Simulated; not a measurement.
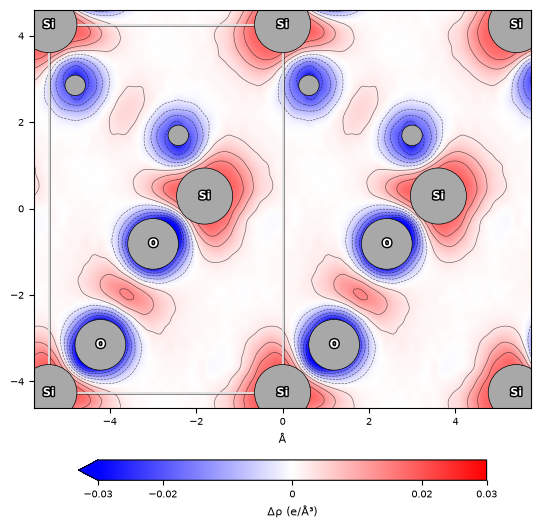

SiO₂. Difference of the valence pseudo-densities of two functionals at the same geometry, on the (110) plane of the calculation cell: PBEsol less r2SCAN.

Both computed with an electronic-structure code (plane waves, PAW), on the same k-point mesh. Grey discs cover the atomic cores.

Q: What does the difference map show?

A: Against r2SCAN, PBEsol gives more density around Si (+0.006 e/Å³ on average at 0.9 Å from the nucleus), less density around O (−0.014 e/Å³ on average at 0.7 Å from the nucleus) and a change of −0.012 e/Å³ at the midpoint of Si–O.

Time and hardware: of two timed runs behind this (inputs of 9 atoms), the shorter took 1.6 s of wall time and the longer 3.4 s, on 4 threads of AMD EPYC 9R45 (Zen 5). The hosts were shared with other jobs. The program was a development build.
